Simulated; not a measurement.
System: LiAlH₄, space group Aea2 (No. 41) (cell built by us, not taken from a database).

Structure:
```
CELL_PARAMETERS angstrom
11.32733 0.00000 0.00000
0.00000 3.71697 4.24248
0.00000 -3.71697 4.24248
ATOMIC_POSITIONS crystal
Li 0.35202 0.19092 0.91978
Li 0.85202 0.41978 0.69092
Li 0.14798 0.69092 0.41978
Li 0.64798 0.91978 0.19092
Al 0.40267 0.66311 0.20365
Al 0.90267 0.70365 0.16311
Al 0.09733 0.16311 0.70365
Al 0.59733 0.20365 0.66311
H 0.37776 0.86627 0.97595
H 0.38405 0.39652 0.13229
H 0.19078 0.20812 0.91233
H 0.46204 0.29608 0.68651
H 0.88405 0.63229 0.89652
H 0.87776 0.47595 0.36627
H 0.96204 0.18651 0.79608
H 0.69078 0.41233 0.70812
H 0.30922 0.70812 0.41233
H 0.53796 0.68651 0.29608
H 0.03796 0.79608 0.18651
H 0.12224 0.36627 0.47595
H 0.11595 0.89652 0.63229
H 0.80922 0.91233 0.20812
H 0.61595 0.13229 0.39652
H 0.62224 0.97595 0.86627
```

Calculation: infrared-active and silent optical phonons at the zone centre of an insulator with atoms at rest in the given cell, intensity summed over the level, zero macroscopic field, imaginary frequencies are negative; PAW. Level: PBE, no spin polarisation.

wave cutoff 420 eV; k mesh 2×4×4; occupations fixed; pressure 0 GPa.

Predict the infrared spectrum of the zone-centre phonons.

The strongest infrared line is at 1749.3 cm⁻¹, followed by 1794.2 (59 % of it), 655.7 (58 % of it) and 1753.3 (57 % of it).

| frequency (cm⁻¹) | infrared ((D/Å)²/amu) |
| --- | --- |
| 55.5 | 0.01 |
| 64.4 | 0.095 |
| 65.8 | 0.096 |
| 66.0 | 0 |
| 93.6 | 0 |
| 94.0 | 0 |
| 95.1 | 0.222 |
| 113.1 | 0.338 |
| 115.9 | 0.14 |
| 126.0 | 0 |
| 183.2 | 0.019 |
| 190.2 | 0 |
| 190.3 | 0.148 |
| 210.9 | 3.98 |
| 221.8 | 10.6 |
| 230.0 | 0.001 |
| 252.4 | 0 |
| 284.8 | 1.18 |
| 291.2 | 0.699 |
| 305.1 | 4.06 |
| 307.6 | 4.85 |
| 318.1 | 0 |
| 335.2 | 0.208 |
| 360.8 | 2.07 |
| 366.2 | 0 |
| 382.3 | 0 |
| 388.2 | 4.37 |
| 396.8 | 0.395 |
| 410.9 | 0.084 |
| 412.5 | 0.907 |
| 462.1 | 1.14 |
| 467.8 | 0 |
| 498.6 | 0.635 |
| 655.7 | 52.5 |
| 675.0 | 4.33 |
| 678.3 | 0 |
| 697.0 | 48.4 |
| 729.0 | 7.11 |
| 730.1 | 1.14 |
| 732.2 | 1.05 |
| 755.2 | 0 |
| 784.7 | 48.5 |
| 786.6 | 0.935 |
| 791.3 | 0 |
| 795.1 | 6.46 |
| 798.6 | 2.65 |
| 800.2 | 28 |
| 806.7 | 12.2 |
| 817.5 | 1.16 |
| 830.2 | 6.73 |
| 846.6 | 0 |
| 882.9 | 0.186 |
| 895.1 | 0 |
| 1739.5 | 12.8 |
| 1740.1 | 0 |
| 1749.3 | 90.9 |
| 1753.3 | 51.4 |
| 1758.8 | 11.8 |
| 1778.2 | 0.129 |
| 1786.1 | 0 |
(the first 60 of 69 rows)

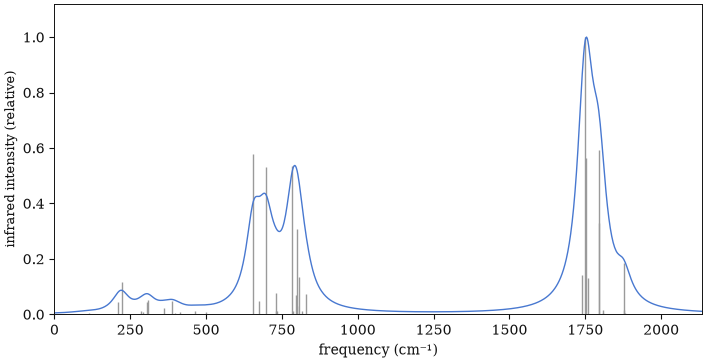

Lines are broadened by Lorentzians of 61 cm⁻¹ full width; the spectrum is scaled to its strongest line. These are zero-field (TO) frequencies; inactive modes don't show.

Cost: the PBE phonon run behind this took 10 min on one thread of Arm Neoverse V1, with a peak memory of 1.4 GiB. The command was `dft run input.yaml --threads 1 --pin off --max-ram 2560MiB --backend cpu --events-out ev --progress --plain --runs-dir out`. The host was shared with other jobs. The program was a development build.
